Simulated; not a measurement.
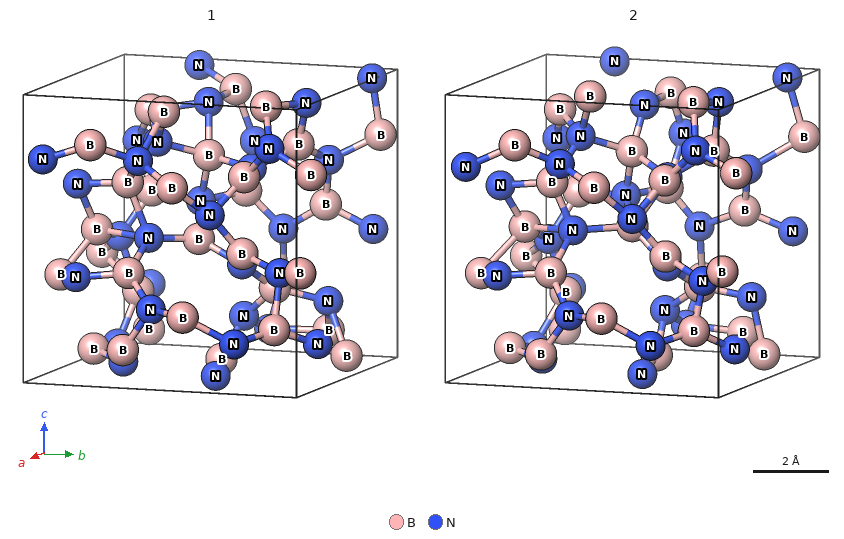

Two geometries of an amorphous cell of composition B32N32, drawn at one scale. One is the start of a relaxation, the other its converged end. Style: ball-and-stick. Shown: the cell of the calculation (origin shifted), slightly off an axis.

All numbers below come from DFT, PBEsol, PAW, plane waves. (plane-wave cutoff 420 eV; k-point mesh 1 × 1 × 1; no spin polarisation; atoms relaxed in a fixed cell; force threshold 0.03 eV/Å; at most 80 steps)

Question: Which geometry has the lower energy?

Answer: Structure 1 is the relaxed one. A B atom moves most: 0.51 Å along [0 −1 −1]. By element the largest moves are B 0.51 Å, N 0.44 Å. The cell stays as it was. Some distances before and after: B–N 1.696 → 2.460 Å, B–N 2.310 → 1.580 Å, B–N 2.519 → 1.805 Å, B–N 2.325 → 1.658 Å. New near contacts form: B–N (2.23 → 1.68 Å), B–N (2.31 → 1.58 Å), B–N (2.33 → 1.66 Å), B–N (2.52 → 1.80 Å). Near contacts open: B–N (1.70 → 2.46 Å). Among the angles between lasting bonds that change: B–N–B 96.3° → 124.3°, N–B–N 132.1° → 111.2°, B–N–B 111.9° → 91.4°. Over 12 geometry steps the energy falls by 128 meV per atom. Largest force component: 5 eV/Å at the start, 0.021 eV/Å at the end.

Limits of the set-up: the periodic images lie only 7.9 Å apart, so the values are limited by the cell's size.

Timing: the PBEsol relaxation behind this (64 atoms in its input) needed 20 s of wall time on 7 threads of Arm Neoverse V2. The host was shared, and the program was a development build.
